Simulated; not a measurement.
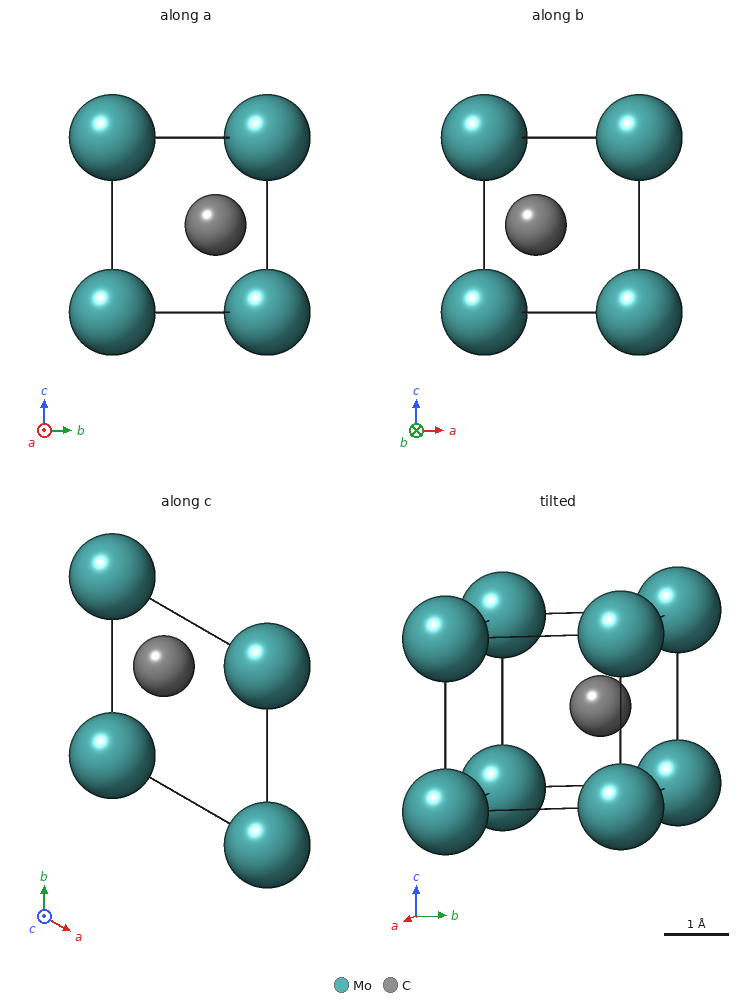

The figure gives a spheres-only picture of the atoms, viewed along the a axis, along the b axis, along the c axis and slightly off an axis. The conventional unit cell is drawn as a box.

Lattice parameters: a = 2.8388 Å, b = 2.8388 Å, c = 2.7725 Å, α = 90.000°, β = 90.000°, γ = 120.000°.

Q: Reconstruct the structure as a CIF with its space group and independent sites.

A:
```cif
data_structure
_symmetry_space_group_name_H-M 'P -6 m 2'
_symmetry_Int_Tables_number 187
_cell_length_a 2.8388
_cell_length_b 2.8388
_cell_length_c 2.7725
_cell_angle_alpha 90.000
_cell_angle_beta 90.000
_cell_angle_gamma 120.000
_cell_volume 19.35
loop_
_atom_site_label
_atom_site_type_symbol
_atom_site_symmetry_multiplicity
_atom_site_Wyckoff_symbol
_atom_site_fract_x
_atom_site_fract_y
_atom_site_fract_z
_atom_site_occupancy
Mo1 Mo 1 a 0.0000 0.0000 0.0000 1
C1 C 1 d 0.3333 0.6667 0.5000 1
```

The model is a generated cell, made by putting these elements into a known structure type (the compound may or may not exist in this form); its atoms and cell weren't optimised. It was the input of a calculation with the program.

At this level of theory the cell isn't at rest (compressed, at 28 GPa), so its distances can differ from those at equilibrium, the more so the softer the solid.

Timing: the run behind this (2 atoms in its input) took 31 s of wall time on one thread (processor not recorded). The program was a development build.
